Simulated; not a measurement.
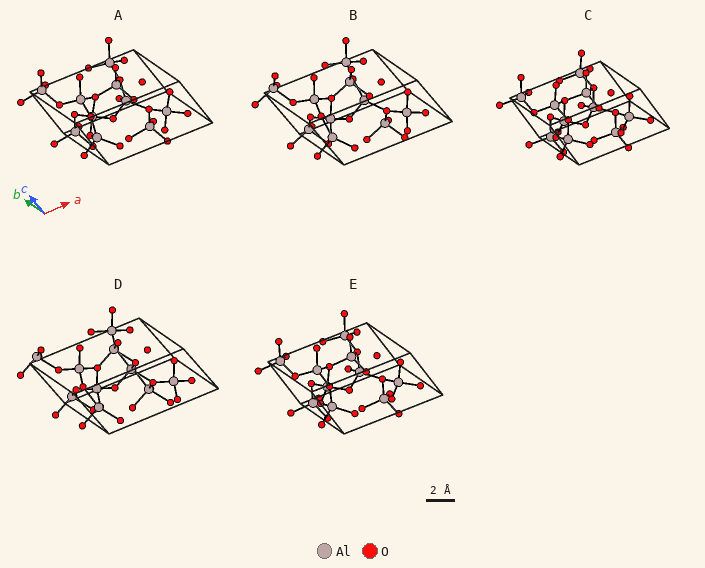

5 geometries from one relaxation of a crystal of Al₂O₃ (built on the Al2S3-9 type type), in shuffled order. The picture is a ball-and-stick view of the conventional cell (2 times the calculation's cell), seen from a free direction. Lengths and directions refer to the drawn axes.

Theory: DFT, PBEsol, plane waves, PAW. (plane-wave cutoff 420 eV; k-point mesh 6 × 6 × 6; occupations fermi dirac; smearing width 0.03 eV; no spin polarisation; cell and atoms relaxed; force threshold 0.01 eV/Å; at most 120 steps)

Put them in the order of the run, from the start to the converged end.

C, E, A, B, D. They are steps 0, 2, 9, 12, 23, at +576 meV per atom, +184 meV per atom, +91.4 meV per atom, +69.3 meV per atom relative to the last. After 18 accepted moves (23 points after the start) the energy has fallen by 576 meV per atom. Largest force component: 1.7 eV/Å at the start, 0.00019 eV/Å at the end. Pressure: 59.61 GPa at the start and 0.00 GPa at the end. The line search rejected the trial step at point 14 of the run, counted from 0. The SCF was repeated 4 times at an unchanged geometry on a basis and grid sized afresh for the cell, which shifted the energy by 65.3 meV per atom at most. The largest moves relative to the cell, 1.32 Å, are those of O atoms. Largest moves by element: O 1.32 Å, Al 0.63 Å. The drawn cell changes as follows: a 8.301 → 10.042 Å (+21.0 %), b 4.765 → 5.326 Å (+11.8 %), c 5.181 → 5.645 Å (+9.0 %), β 121.4° → 124.2°; the volume changes by +42.8 %. Near-neighbour distances that change, for instance: Al–O 3.194 → 1.878 Å, Al–O 1.604 → 1.878 Å, Al–O 1.691 → 1.878 Å, Al–O 1.606 → 1.750 Å. New near contacts form: Al–O (3.19 → 1.88 Å). Among the angles between lasting bonds that change: O–Al–O 107.3° → 159.2°, O–Al–O 111.0° → 78.8°, Al–O–Al 104.5° → 129.1°. The space group (tolerance 0.01 Å) goes from Cc (No. 9) to Amm2 (No. 38).

The PBEsol relaxation behind this (10 atoms in its input) needed 2.6 min on 4 threads of Arm Neoverse V1, with a peak memory of 0.55 GiB. The command was `dft run input.yaml --threads 4 --pin off --max-ram 4608MiB --backend cpu --events-out ev --progress --plain --runs-dir out`. The host was shared, so the time is rough. The program was a development build.
